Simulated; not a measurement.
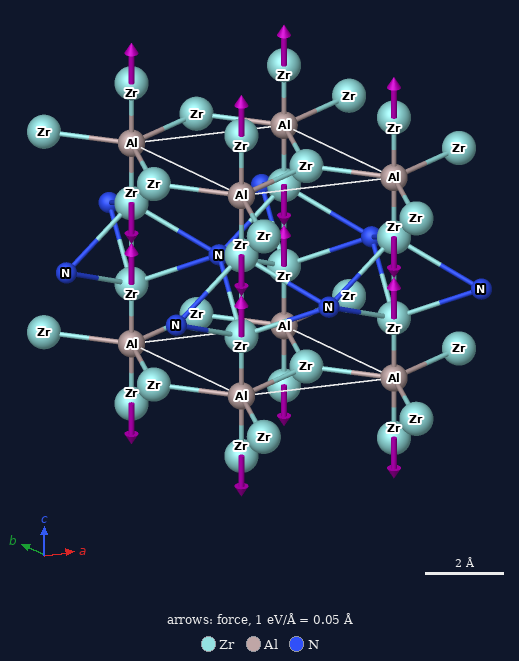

Starting geometry of crystalline Zr$_{3}$AlN (a generated structure, set up in P-6m2) (coarse preliminary run) with the computed forces as purple arrows. The picture is a ball-and-stick view of the cell of the calculation, seen from a free direction.

These are results of DFT PBE, scalar-relativistic, plane waves, PAW, not measurements. Settings: plane-wave cutoff 420 eV; k-point mesh 6 × 6 × 4; occupations gaussian; smearing width 0.1 eV; no spin polarisation; cell and atoms relaxed; force threshold 0.04 eV/Å; at most 70 steps.

### What follows when this structure is relaxed?

It isn't relaxed: the largest force vector, on Zr atoms, is 23.67 eV/Å. The atoms end up moving mostly along the starting forces (cosine between the two patterns 1.00). The largest moves relative to the cell, 0.27 Å, are those of Zr atoms. N and Al stay in place. Cell: a = b 4.049 → 3.942 Å (−2.6 %), c 5.822 → 8.198 Å (+40.8 %). Volume +33.5 %. Among the contacts that change: Zr–Zr 3.483 → 5.454 Å, Al–Zr 1.742 → 2.727 Å, Zr–Zr 2.915 → 3.552 Å, Zr–Zr 2.338 → 2.744 Å. Bond angles that change, for instance: Zr–N–Zr 101.5° → 95.8°, N–Zr–N 101.5° → 95.8°, Zr–Zr–N 63.4° → 58.9°. The space group stays P-6m2 (No. 187). The energy falls by 3365 meV per atom in 13 accepted moves (15 points after the start). Largest force component: 24 eV/Å at the start, 0.0033 eV/Å at the end. The pressure goes from 75.85 to 0.05 GPa. At 2 points the geometry stayed and the basis and grid were re-selected for the new cell (energy shift of 87.8 meV per atom at most each time).

Time and hardware: the PBE cell relaxation behind this (5 atoms in its input) took 57 s on one thread of Intel Xeon Platinum 8488C (Sapphire Rapids), with a peak memory of 0.41 GiB. Launch command: `dft run input.yaml --threads 1 --pin off --max-ram 2560MiB --backend cpu --events-out ev --progress --plain --runs-dir out`. The host was shared with other jobs. The program was a development build.
